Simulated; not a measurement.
System: Rh, space group Pm-3m (No. 221).

Starting cell:
```
CELL_PARAMETERS angstrom
2.51386 0.00000 0.00000
0.00000 2.51386 0.00000
0.00000 0.00000 2.51386
ATOMIC_POSITIONS crystal
Rh 0.00000 0.00000 0.00000
```

One of the inputs:
```
crystal:
  lattice:
    - [2.4798854893, 0.0, 0.0]
    - [0.0, 2.4798854893, 0.0]
    - [0.0, 0.0, 2.4798854893]
  atoms:
    - { symbol: Rh, position: [0.0, 0.0, 0.0] }
hamiltonian:
  xc: r2scan
  pseudopotentials:
    kind: paw
    paw:
      Rh: "pseudopotentials/Rh.paw"
basis:
  ecutwfc: 500
  fft_grid_basis: typed
kpoints:
  mp_grid: { grid: [14, 14, 14], shift: [0, 0, 0] }
magnetization:
  spin_polarized: false
scf:
  occupations: { method: fermi_dirac, width: 0.1 }
  lower_state_search: "off"
output:
  stress: true
```

Command:
```bash
dft run input.yaml --threads 1 --pin off --max-ram 3584MiB --backend cpu --events-out ev --progress --plain --runs-dir out
```

Calculation: plane-wave DFT, scalar-relativistic PAW made under PBE with cores redone for the functional, no dispersion; the given relaxed cell is scaled uniformly, energy at zero smearing counts from the unscaled cell, pressure at the given Fermi-Dirac smearing is positive in compression. Level: r2SCAN, no spin polarisation.

- wave cutoff: 500 eV
- smearing width: 0.1 eV
- k mesh: 14×14×14

V(given) is 15.89 Å³/atom.

What does the calculation give for the energy change per atom and pressure against V/V(given)? The V/V(given) takes the values 0.88, 0.92, 0.96, 1.00, 1.04, 1.08, 1.12.

A third-order Birch–Murnaghan fit gives V0 = 15.84 Å³/atom, B0 = 203 GPa and B′ = 5.0. The energy change per atom is 179 meV at V/V(given) 0.88 and 121 meV at 1.12; the lowest computed point is at V/V(given) 1.00 (0 meV). The pressure falls from 35.18 GPa at V/V(given) 0.88 to −17.16 GPa at 1.12, and changes sign near 1.00.

```csv
V/V(given),energy change per atom (meV),pressure (GPa)
0.88,179,35.18
0.92,71,20.48
0.96,15,8.92
1.00,0,-0.16
1.04,17,-7.28
1.08,59,-12.84
1.12,121,-17.16
```

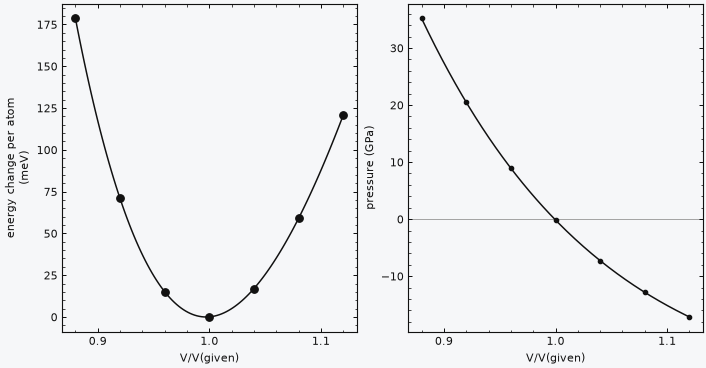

Time and hardware: 7 timed runs behind this (r2SCAN equation of state) took 3.9 to 6.3 s of wall time each (median 5.8 s), on one thread of Intel Xeon Platinum 8259CL (Skylake/Cascade Lake). The hosts were shared, so the times are rough. The program was a development build.
